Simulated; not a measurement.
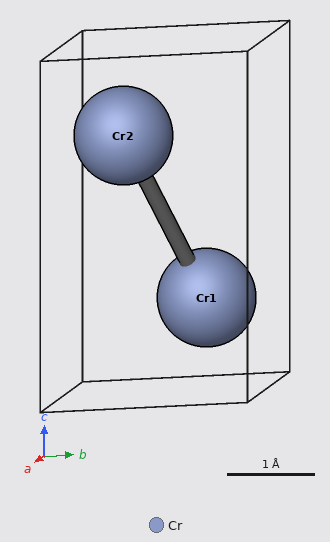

**Figure 1.** The input geometry (ball-and-stick view of the cell of the calculation, seen slightly off an axis; atoms are numbered from 1 in the order of the input).

**Geometry relaxation of Cr (part 1 of 2)**

System: Cr (P6₃/mmc, 2 atoms in the cell).
Method: DFT, PBE, PAW with the program's default frozen-core files, scalar-relativistic, spin-polarised.

The structure was built on a prototype by a generator; it need not be a known phase. It belongs to a series of runs on one base structure; here: hcp relaxed under pressure, PAW files. Figures and captions count atoms from 1; the log counts them from 0 in places.

## Output
```
Engine: dft, aarch64-unknown-linux-gnu
Pseudopotentials: kind: paw
Pseudopotential: Cr, paw, valence charge 14, recommended cutoff 420 eV (normal), Cr.paw
Functional definition: PBE
  parameter kappa = 0.804
  parameter beta = 0.06672455060314922
  exchange = pbe_x(kappa = kappa, mu = beta*pi^2/3)
  correlation = pbe_c(beta = beta)
Crystal: 2 atoms, lattice volume = 23.041 Å³
Basis set: ecut = 420 eV, 451 PW (Γ), exchange–correlation on 36×36×60 points (8 copies of the dense FFT grid, shifted against one another)
Bands: 20, of which v1, the nominal top of the filled ones, is band 14 counted from 1 (13 counted from 0)
Symmetry: 24 space group operations
Space group: P63/mmc (ITA 194), of the structure as read, at distance tolerance 2.8e-5 Å
Magnetic group: BNS 194.263 (UNI 1493), of the structure as read, at distance tolerance 2.8e-5 Å
k-points: 165 of 2601
Non-local potential: Cr, projectors of the file, l = 0: 3, l = 1: 2, l = 2: 3, l = 3: 1
PAW form: soft (Blöchl's): semilocal exchange-correlation on the pseudo side does not see the compensation charge
PAW one-centre angular grid: Cr, 590 points (default); XC on 64 Gauss nodes
Initial density: superposition of atomic densities (chi_scale 0.1, normalization cell)
Starting moments: Σ|m| = 4 μB on 2 of 2 sites
Initial wavefunctions: pseudopotential atomic-orbital guess
Functional: x = pbe(κ = 0.804, μ = 0.2195149727645171), c = pbe(β = 0.06672455060314922)
SCF iter   1: F=—  HF=-6758.063006 eV  |F-HF|=—  |Δ(HF+E_count)|=         —  Δρ=1.55e-1 (↑1.55e-1 ↓7.03e-2)  dr2=8.86e0  dr2_m=5.95e-1  M=2.743 μB ∫|m|=2.743 μB  β_m=0.30  ethr=3.10e-3  ⟨swp⟩=3.7  Hψ=22759  notcnv=0
Mixer restart at iter 1: flushing history
preconditioner: auto → none  [metal: Δε(μ)=0.002 eV  Ē_g=5.889 eV  σ=0.080 eV  W_gap=0.00  n_scr=2 (ndim 8)  ℏωp=26.8 eV  f_vac=0.000  D(μ)=2.24/eV (n_scr^D=34)  sad-step TF]
SCF iter   2: F=—  HF=-6755.227045 eV  |F-HF|=—  |Δ(HF+E_count)|=    2.84e0  Δρ=8.72e-2 (↑8.72e-2 ↓4.08e-2)  dr2=2.82e0  dr2_m=2.44e-1  M=2.706 μB ∫|m|=2.706 μB  β_m=0.47  ethr=3.10e-3  ⟨swp⟩=2.3  Hψ=14762  notcnv=0  defer=109
SCF iter   3: F=—  HF=-6754.291657 eV  |F-HF|=—  |Δ(HF+E_count)|=   9.35e-1  Δρ=2.04e-2 (↑1.86e-2 ↓2.04e-2)  dr2=4.52e-2  dr2_m=5.33e-2  M=2.456 μB ∫|m|=2.457 μB  β_m=0.71  ethr=3.10e-3  ⟨swp⟩=2.2  Hψ=12902  notcnv=0  defer=109
SCF iter   4: F=—  HF=-6754.753712 eV  |F-HF|=—  |Δ(HF+E_count)|=         —  Δρ=6.98e-2 (↑6.98e-2 ↓6.05e-2)  dr2=1.82e-2  dr2_m=8.95e-1  M=0.925 μB ∫|m|=0.928 μB  β_m=1.00  ethr=1.61e-4  ⟨swp⟩=2.2  Hψ=15097  notcnv=0  defer=51
Mixer restart at iter 4: flushing history
SCF iter   5: F=—  HF=-6754.610440 eV  |F-HF|=—  |Δ(HF+E_count)|=   1.43e-1  Δρ=2.38e-2 (↑6.24e-3 ↓2.38e-2)  dr2=1.09e-1  dr2_m=2.85e-2  M=0.671 μB ∫|m|=0.672 μB  β_m=0.71  ethr=1.79e-4  ⟨swp⟩=2.0  Hψ=13150  notcnv=0  defer=51
SCF iter   6: F=—  HF=-6754.632062 eV  |F-HF|=—  |Δ(HF+E_count)|=   2.16e-2  Δρ=2.69e-2 (↑2.69e-2 ↓6.77e-3)  dr2=1.31e-1  dr2_m=3.76e-2  M=0.461 μB ∫|m|=0.462 μB  β_m=0.59  ethr=1.79e-4  ⟨swp⟩=2.1  Hψ=14326  notcnv=0  defer=37
SCF iter   7: F=—  HF=-6754.578491 eV  |F-HF|=—  |Δ(HF+E_count)|=   5.36e-2  Δρ=1.13e-2 (↑8.21e-3 ↓1.13e-2)  dr2=2.10e-3  dr2_m=2.00e-2  M=0.454 μB ∫|m|=0.454 μB  β_m=0.27  ethr=1.79e-4  ⟨swp⟩=2.0  Hψ=14341  notcnv=0  defer=34
SCF iter   8: F=—  HF=-6754.578657 eV  |F-HF|=—  |Δ(HF+E_count)|=   1.66e-4  Δρ=6.71e-3 (↑5.80e-3 ↓6.71e-3)  dr2=1.78e-4  dr2_m=8.24e-3  M=0.301 μB ∫|m|=0.301 μB  β_m=0.68  ethr=7.51e-6  ⟨swp⟩=2.5  Hψ=10723  notcnv=0  defer=32
SCF iter   9: F=—  HF=-6754.579060 eV  |F-HF|=—  |Δ(HF+E_count)|=   4.03e-4  Δρ=7.38e-4 (↑7.38e-4 ↓7.01e-4)  dr2=3.79e-6  dr2_m=1.08e-4  M=0.044 μB ∫|m|=0.044 μB  β_m=0.84  ethr=6.36e-7  ⟨swp⟩=2.7  Hψ=12552  notcnv=0  defer=32
SCF iter  10: F=—  HF=-6754.579075 eV  |F-HF|=—  |Δ(HF+E_count)|=   1.49e-5  Δρ=2.17e-4 (↑2.17e-4 ↓1.81e-4)  dr2=7.25e-7  dr2_m=8.09e-6  M=0.011 μB ∫|m|=0.011 μB  β_m=0.92  ethr=1.35e-8  ⟨swp⟩=2.3  Hψ=11861  notcnv=0  defer=32
SCF iter  11: F=—  HF=-6754.579077 eV  |F-HF|=—  |Δ(HF+E_count)|=   1.47e-6  Δρ=4.51e-5 (↑3.27e-5 ↓4.51e-5)  dr2=2.05e-7  dr2_m=2.37e-7  M=0.001 μB ∫|m|=0.001 μB  β_m=0.92  ethr=2.59e-9  ⟨swp⟩=2.1  Hψ=11644  notcnv=0  defer=32
SCF iter  12: F=—  HF=-6754.579077 eV  |F-HF|=—  |Δ(HF+E_count)|=   3.34e-7  Δρ=1.52e-5 (↑1.52e-5 ↓1.29e-5)  dr2=1.80e-9  dr2_m=4.07e-8  M=-0.000 μB ∫|m|=0.000 μB  β_m=0.96  ethr=7.34e-10  ⟨swp⟩=2.0  Hψ=11395  notcnv=0  defer=32
SCF iter  13: F=—  HF=-6754.579077 eV  |F-HF|=—  |Δ(HF+E_count)|=   6.66e-9  Δρ=1.10e-6 (↑8.58e-7 ↓1.10e-6)  dr2=9.10e-11  dr2_m=1.83e-10  M=0.000 μB ∫|m|=0.000 μB  β_m=0.98  ethr=6.43e-12  ⟨swp⟩=2.2  Hψ=11745  notcnv=0  defer=32
SCF iter  14: F=-6754.579077 eV  HF=-6754.579077 eV  |F-HF|=1.82e-11  |Δ(HF+E_count)|=  2.66e-10  Δρ=3.82e-7 (↑6.83e-8 ↓3.82e-7)  dr2=2.95e-11  dr2_m=6.93e-12  M=0.000 μB ∫|m|=0.000 μB  ethr=1.00e-12  ⟨swp⟩=1.4  Hψ=17678  notcnv=0
WARN: the starting moments were not kept: the SCF closed with an absolute magnetisation of 2.1e-5 μB, where they sum to 4 μB in size (2 sites). That is at most 0.1 of that sum. Measured as dr2_m measures the in/out step, that magnetisation stands 2.1e-10 eV from none, at or under the dr2_threshold of 1.0e-7 eV: it is no larger than a step whose dr2_m would equal this threshold. The system may hold no moment; this SCF shows only that its start led to no more than that. To try another start: raise the starting moments (crystal.atoms[].spin, magnetization.per_species, magnetization.initial_magnetization, or on a non-collinear deck that types none of these the spinor_matrix: blocks that start its atoms; where the total moment is fixed, keep their sum and leave initial_magnetization as it is; typed ones take the place of any that the run laid by itself, positive ones on a crystal's lanthanoids without a Hubbard term where scf.initial_density.shell_occupations: [] is typed) or, if the notice of its spin-set hold's release reads "site moments contracting" or "site moments show no strong build", lengthen the hold (scf.mixing.spin_hold: { on: { confirm: 4 } }). Each may lead to a state that holds a moment. A second SCF, from the converged charge density, with the starting moments and any scf.initial_density.shell_occupations laid on it anew, would have followed, and was not run: the deck does not ask for one (magnetization.retry_lost_moments is false, the default). To let it run, set magnetization.retry_lost_moments: true and run the deck again, where that key's refused combinations let it; where memory then withholds it, that run's warning says so.
SCF 1 converged in 14 iterations: F = -6754.579077 eV  dr2 = 2.95e-11
  greatest PAW one-centre occupation: 1.000 electrons in one spin orbital (limit 2), on the Cr atom at site 1 (counted from 0), in its partial waves of l = 0
relax step   1: F+E_penalty+E_count = -6754.57907690 eV  Δ(F+E_penalty+E_count) = +0.000e0 eV  max|allowed force component| = 4.626e-17 eV/Å  Δτ_max = 0.0000 Å  P = +8.233 GPa  Ω = 23.041 Å³  (14 SCF iters, dr2 threshold 1.00e-7 eV, accepted)
Crystal: 2 atoms, lattice volume = 23.570 Å³
Basis set: ecut = 420 eV, 465 PW (Γ), exchange–correlation on 36×36×60 points (8 copies of the dense FFT grid, shifted against one another)
Initial density: handed on by an earlier stage of this run
Starting moments: Σ|m| = 4 μB on 2 of 2 sites; this step starts from the density that it was given
Initial wavefunctions: those handed on with the density
iter 1 solved again at ethr=1.48e-5 eV; its pass at ethr=3.10e-3 eV (dr2=4.14e-3 eV) is discarded
SCF iter   1: F=—  HF=-6754.621194 eV  |F-HF|=—  |Δ(HF+E_count)|=         —  Δρ=5.57e-3 (↑3.86e-3 ↓5.57e-3)  dr2=4.22e-3  dr2_m=3.16e-3  M=-0.125 μB ∫|m|=0.125 μB  β_m=0.30  ethr=1.48e-5  ⟨swp⟩=1.0  Hψ=33503  notcnv=0
preconditioner: auto → none  [metal: Δε(μ)=0.001 eV  Ē_g=4.452 eV  σ=0.080 eV  W_gap=0.00  n_scr=2 (ndim 8)  ℏωp=26.5 eV  f_vac=0.000  D(μ)=4.20/eV (n_scr^D=66)]
SCF iter   2: F=—  HF=-6754.621216 eV  |F-HF|=—  |Δ(HF+E_count)|=   2.22e-5  Δρ=3.04e-3 (↑3.04e-3 ↓2.86e-3)  dr2=9.83e-4  dr2_m=1.19e-3  M=-0.107 μB ∫|m|=0.107 μB  β_m=0.45  ethr=1.48e-5  ⟨swp⟩=2.1  Hψ=8303  notcnv=0
SCF iter   3: F=—  HF=-6754.624797 eV  |F-HF|=—  |Δ(HF+E_count)|=   3.58e-3  Δρ=1.35e-3 (↑1.35e-3 ↓1.33e-3)  dr2=1.61e-4  dr2_m=2.70e-4  M=-0.077 μB ∫|m|=0.077 μB  β_m=0.48  ethr=3.51e-6  ⟨swp⟩=2.1  Hψ=9644  notcnv=0
SCF iter   4: F=—  HF=-6754.625604 eV  |F-HF|=—  |Δ(HF+E_count)|=   8.07e-4  Δρ=1.44e-3 (↑1.03e-3 ↓1.44e-3)  dr2=6.35e-5  dr2_m=3.05e-4  M=-0.058 μB ∫|m|=0.058 μB  β_m=0.74  ethr=5.74e-7  ⟨swp⟩=2.1  Hψ=9564  notcnv=0
SCF iter   5: F=—  HF=-6754.625912 eV  |F-HF|=—  |Δ(HF+E_count)|=   3.08e-4  Δρ=7.39e-4 (↑7.39e-4 ↓7.10e-4)  dr2=4.97e-6  dr2_m=1.10e-4  M=-0.029 μB ∫|m|=0.029 μB  β_m=0.78  ethr=2.27e-7  ⟨swp⟩=2.3  Hψ=10797  notcnv=0
SCF iter   6: F=—  HF=-6754.625962 eV  |F-HF|=—  |Δ(HF+E_count)|=   4.98e-5  Δρ=2.35e-4 (↑2.23e-4 ↓2.35e-4)  dr2=2.68e-7  dr2_m=1.11e-5  M=-0.009 μB ∫|m|=0.009 μB  β_m=0.78  ethr=1.77e-8  ⟨swp⟩=2.3  Hψ=11156  notcnv=0
SCF iter   7: F=—  HF=-6754.625965 eV  |F-HF|=—  |Δ(HF+E_count)|=   2.90e-6  Δρ=2.99e-5 (↑2.12e-5 ↓2.99e-5)  dr2=1.65e-8  dr2_m=1.39e-7  M=-0.001 μB ∫|m|=0.001 μB  β_m=0.89  ethr=9.57e-10  ⟨swp⟩=2.3  Hψ=11828  notcnv=0
iter 8 did not close the SCF: its close was put off for a magnetic moment that had not settled (scf_convergence_deferred on its scf_iter line)
SCF iter   8: F=-6754.625965 eV  HF=-6754.625965 eV  |F-HF|=1.86e-10  |Δ(HF+E_count)|=   5.06e-8  Δρ=2.72e-6 (↑1.29e-6 ↓2.72e-6)  dr2=9.37e-10  dr2_m=6.89e-10  M=-0.000 μB ∫|m|=0.000 μB  β_m=0.95  ethr=5.88e-11  ⟨swp⟩=1.7  Hψ=20506  notcnv=0
SCF iter   9: F=-6754.625965 eV  HF=-6754.625965 eV  |F-HF|=1.91e-11  |Δ(HF+E_count)|=   1.63e-9  Δρ=3.20e-7 (↑2.29e-7 ↓3.20e-7)  dr2=1.98e-12  dr2_m=1.54e-11  M=0.000 μB ∫|m|=0.000 μB  ethr=3.35e-12  ⟨swp⟩=1.0  Hψ=19277  notcnv=0
the starting moments were not kept: the SCF closed with an absolute magnetisation of 1.6e-5 μB, where they sum to 4 μB in size (2 sites). That is at most 0.1 of that sum. Measured as dr2_m measures the in/out step, that magnetisation stands 1.0e-10 eV from none, at or under the dr2_threshold of 2.0e-7 eV: it is no larger than a step whose dr2_m would equal this threshold.
SCF 2 converged in 9 iterations: F = -6754.625965 eV  dr2 = 1.98e-12
[... from here on the iterations of each SCF are left out, up to the last one ...]
relax step   2: F+E_penalty+E_count = -6754.62596513 eV  Δ(F+E_penalty+E_count) = -4.689e-2 eV  max|allowed force component| = 5.551e-17 eV/Å  Δτ_max = 0.0000 Å  P = +2.364 GPa  Ω = 23.570 Å³  energy of the carried Pulay correction = -2.740e-4 eV  (9 SCF iters, dr2 threshold 2.00e-7 eV, accepted)
Crystal: 2 atoms, lattice volume = 24.064 Å³
Basis set: ecut = 420 eV, 489 PW (Γ), exchange–correlation on 36×36×60 points (8 copies of the dense FFT grid, shifted against one another)
preconditioner: auto → none  [metal: Δε(μ)=0.007 eV  Ē_g=4.377 eV  σ=0.080 eV  W_gap=0.02  n_scr=2 (ndim 8)  ℏωp=26.2 eV  f_vac=0.000  D(μ)=3.35/eV (n_scr^D=42)]
the search or the solves at the SCF's close seem to have found levels that the self-consistency loop had missed (the run counts 1). By its estimate they hold under 1e-12 electrons; where the run keeps them, the occupations were computed again with them
the starting moments were not kept: the SCF closed with an absolute magnetisation of 3.1e-6 μB, where they sum to 4 μB in size (2 sites). That is at most 0.1 of that sum. Measured as dr2_m measures the in/out step, that magnetisation stands 2.2e-12 eV from none, at or under the dr2_threshold of 2.0e-7 eV: it is no larger than a step whose dr2_m would equal this threshold.
SCF 3 converged in 9 iterations: F = -6754.684492 eV  dr2 = 2.27e-11
relax step   3: F+E_penalty+E_count = -6754.68449209 eV  Δ(F+E_penalty+E_count) = -5.853e-2 eV  max|allowed force component| = 5.782e-18 eV/Å  Δτ_max = 0.0000 Å  P = -2.600 GPa  Ω = 24.064 Å³  energy of the carried Pulay correction = -5.408e-4 eV  (9 SCF iters, dr2 threshold 2.00e-7 eV, accepted)
Crystal: 2 atoms, lattice volume = 23.950 Å³
Basis set: ecut = 420 eV, 477 PW (Γ), exchange–correlation on 36×36×60 points (8 copies of the dense FFT grid, shifted against one another)
preconditioner: auto → none  [metal: Δε(μ)=0.003 eV  Ē_g=4.441 eV  σ=0.080 eV  W_gap=0.01  n_scr=2 (ndim 8)  ℏωp=26.3 eV  f_vac=0.000  D(μ)=3.07/eV (n_scr^D=36)]
the search or the solves at the SCF's close seem to have found levels that the self-consistency loop had missed (the run counts 2). By its estimate they hold under 1e-12 electrons; where the run keeps them, the occupations were computed again with them
the starting moments were not kept: the SCF closed with an absolute magnetisation of 1.1e-5 μB, where they sum to 4 μB in size (2 sites). That is at most 0.1 of that sum. Measured as dr2_m measures the in/out step, that magnetisation stands 5.7e-11 eV from none, at or under the dr2_threshold of 2.0e-7 eV: it is no larger than a step whose dr2_m would equal this threshold.
SCF 4 converged in 9 iterations: F = -6754.688831 eV  dr2 = 4.83e-10
relax step   4: F+E_penalty+E_count = -6754.68883081 eV  Δ(F+E_penalty+E_count) = -4.339e-3 eV  max|allowed force component| = 8.095e-18 eV/Å  Δτ_max = 0.0000 Å  P = -1.347 GPa  Ω = 23.950 Å³  energy of the carried Pulay correction = -4.938e-4 eV  (9 SCF iters, dr2 threshold 2.00e-7 eV, accepted)
Crystal: 2 atoms, lattice volume = 23.751 Å³
preconditioner: auto → none  [metal: Δε(μ)=0.004 eV  Ē_g=4.483 eV  σ=0.080 eV  W_gap=0.01  n_scr=2 (ndim 8)  ℏωp=26.4 eV  f_vac=0.000  D(μ)=3.07/eV (n_scr^D=36)]
the starting moments were not kept: the SCF closed with an absolute magnetisation of 7.1e-7 μB, where they sum to 4 μB in size (2 sites). That is at most 0.1 of that sum. Measured as dr2_m measures the in/out step, that magnetisation stands 1.2e-13 eV from none, at or under the dr2_threshold of 2.0e-7 eV: it is no larger than a step whose dr2_m would equal this threshold.
SCF 5 converged in 8 iterations: F = -6754.689726 eV  dr2 = 1.22e-9
relax step   5: F+E_penalty+E_count = -6754.68972565 eV  Δ(F+E_penalty+E_count) = -8.948e-4 eV  max|allowed force component| = 2.313e-18 eV/Å  Δτ_max = 0.0000 Å  P = +0.611 GPa  Ω = 23.751 Å³  energy of the carried Pulay correction = -3.944e-4 eV  (8 SCF iters, dr2 threshold 2.00e-7 eV, accepted)
Crystal: 2 atoms, lattice volume = 23.732 Å³
preconditioner: auto → none  [metal: Δε(μ)=0.014 eV  Ē_g=4.477 eV  σ=0.080 eV  W_gap=0.04  n_scr=2 (ndim 8)  ℏωp=26.4 eV  f_vac=0.000  D(μ)=3.09/eV (n_scr^D=36)]
the starting moments were not kept: the SCF closed with an absolute magnetisation of 3.3e-6 μB, where they sum to 4 μB in size (2 sites). That is at most 0.1 of that sum. Measured as dr2_m measures the in/out step, that magnetisation stands 5.3e-12 eV from none, at or under the dr2_threshold of 2.0e-7 eV: it is no larger than a step whose dr2_m would equal this threshold.
SCF 6 converged in 7 iterations: F = -6754.689653 eV  dr2 = 4.59e-10
relax step   6: F+E_penalty+E_count = -6754.68965265 eV  Δ(F+E_penalty+E_count) = +7.301e-5 eV  max|allowed force component| = 8.095e-18 eV/Å  Δτ_max = 0.0000 Å  P = +0.809 GPa  Ω = 23.732 Å³  energy of the carried Pulay correction = -3.844e-4 eV  (7 SCF iters, dr2 threshold 2.00e-7 eV, accepted)
Initial wavefunctions: pseudopotential atomic-orbital guess (no wavefunctions were taken with the density)
preconditioner: auto → none  [metal: Δε(μ)=0.015 eV  Ē_g=4.476 eV  σ=0.080 eV  W_gap=0.05  n_scr=2 (ndim 8)  ℏωp=26.4 eV  f_vac=0.000  D(μ)=3.09/eV (n_scr^D=36)]
the starting moments were not kept: the SCF closed with an absolute magnetisation of 8.4e-10 μB, where they sum to 4 μB in size (2 sites). That is at most 0.1 of that sum. Measured as dr2_m measures the in/out step, that magnetisation stands 3.3e-19 eV from none, at or under the dr2_threshold of 7.2e-12 eV: it is no larger than a step whose dr2_m would equal this threshold.
SCF 7 converged in 13 iterations: F = -6754.692236 eV  dr2 = 4.74e-14
```

Cost: the run behind this (2 atoms in its input) took 56 s of wall time on 2 threads of Arm Neoverse V1, with a peak memory of 0.41 GiB. Command: `dft run input.yaml --threads 2 --pin off --max-ram 7168MiB --backend cpu --events-out ev --progress --plain --runs-dir out`. The host was shared with other jobs. The program was a development build.
